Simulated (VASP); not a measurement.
SnI$_{2}$ (3 atoms in the cell), run with VASP.

INCAR
```
ENCUT = 520.000000
SIGMA = 0.010000
EDIFF = 1.00e-07
GGA = CA
PREC = Accurate
IBRION = -1
ISIF = 2
ISMEAR = 0
NBANDS = 21
NSW = 0
LASPH = .TRUE.
LCHARG = .FALSE.
LWAVE = .FALSE.
LREAL = .FALSE.
ISPIN = 2
MAGMOM = 2 2 -2
ISYM = 3
NELECT = 29
NELM = 68
```

KPOINTS
```
KPOINTS created by Atomic Simulation Environment
0
Gamma
6 6 6
0 0 0
```

POSCAR
```
Sn I
 1.0000000000000000
    -0.0000000000000000    3.9144020073638610    3.9144020073638610
     3.9144020073638610   -0.0000000000000000    3.9144020073638610
     3.9144020073638610    3.9144020073638610   -0.0000000000000000
 Sn  I
   1   2
Cartesian
 -0.0000000000000000  0.0000000000000000  0.0000000000000000
  1.9572010036819305  1.9572010036819305  1.9572010036819305
  5.8716030110457913  5.8716030110457913  5.8716030110457913
```

### How does the iteration go?

It ended with an error after 5 steps. The energy change is still falling at the last step (down to 0.05).

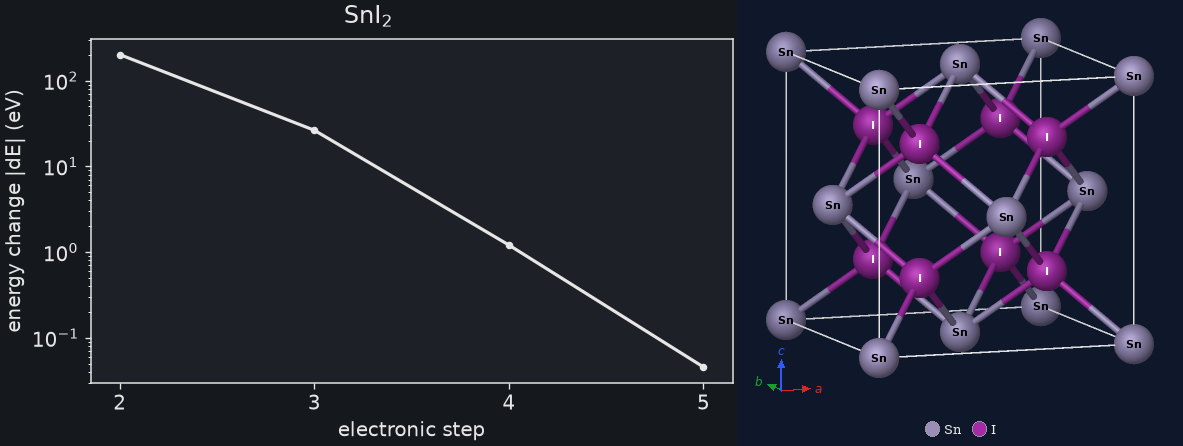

Beside the plot: the structure in its conventional cell.

Electronic steps of a calculation: energy change |dE|.

Timing: the VASP run behind this (3 atoms in its input) lasted 25 s of wall time on one MPI rank of Intel Xeon Platinum 8488C. Command: `mpirun -np 1 vasp_std`. The host was shared, so the time is rough.
